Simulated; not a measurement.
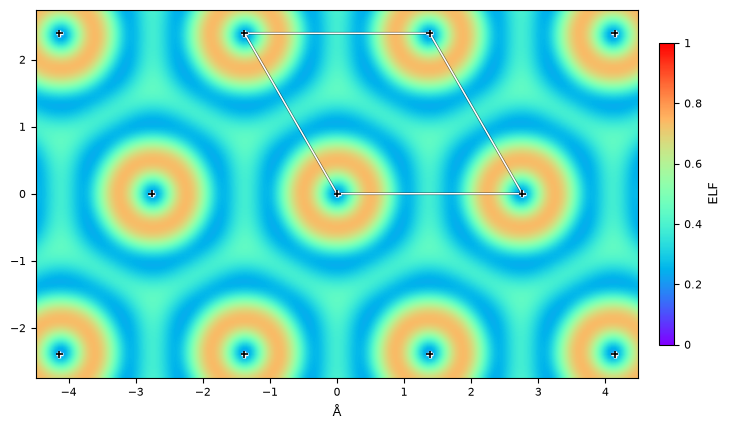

The electron localisation function on a plane through atoms (crosses mark nuclei in the plane).

The calculation used an electronic-structure code, DFT, r2SCAN, plane waves (500 eV) with PAW, scalar-relativistic.

Candidates:
A. Ru, a = 3.15 Å, b = 3.15 Å, c = 3.15 Å, α = 90.00°, β = 90.00°, γ = 90.00°. Space group Im-3m; set up as Ru, bcc; a generated structure, not necessarily the stable one; changed on purpose from its base cell (volume × 1.12); computed pressure about −26 GPa in this cell; computed without spin polarisation.
B. Re, a = 2.76 Å, b = 2.76 Å, c = 8.90 Å, α = 90.00°, β = 90.00°, γ = 120.00°. Space group P6₃/mmc; set up as Re, dhcp; a generated structure, not necessarily the stable one; a base cell at its own volume; computed without spin polarisation.
C. Ge, a = 2.75 Å, b = 2.75 Å, c = 2.75 Å, α = 90.00°, β = 90.00°, γ = 90.00°. Space group Pm-3m; set up as Ge, simple cubic; a generated structure, not necessarily the stable one; changed on purpose from its base cell (volume × 1.08); computed pressure about −5 GPa in this cell.

Which system is this?

Candidate B: Re on the (001) plane of the conventional cell, which holds Re. Re–Re (2.76 Å): the ELF is about 0.40 at the midpoint.

Run times: 3 timed runs behind this (r2SCAN equation of state) took 6.6 to 27 s of wall time each, on one thread of Intel Xeon Platinum 8259CL (Skylake/Cascade Lake). Launch command: `dft run input.yaml --threads 1 --pin off --max-ram 3584MiB --backend cpu --events-out ev --progress --plain --runs-dir out`. The hosts were shared, and the program was a development build.
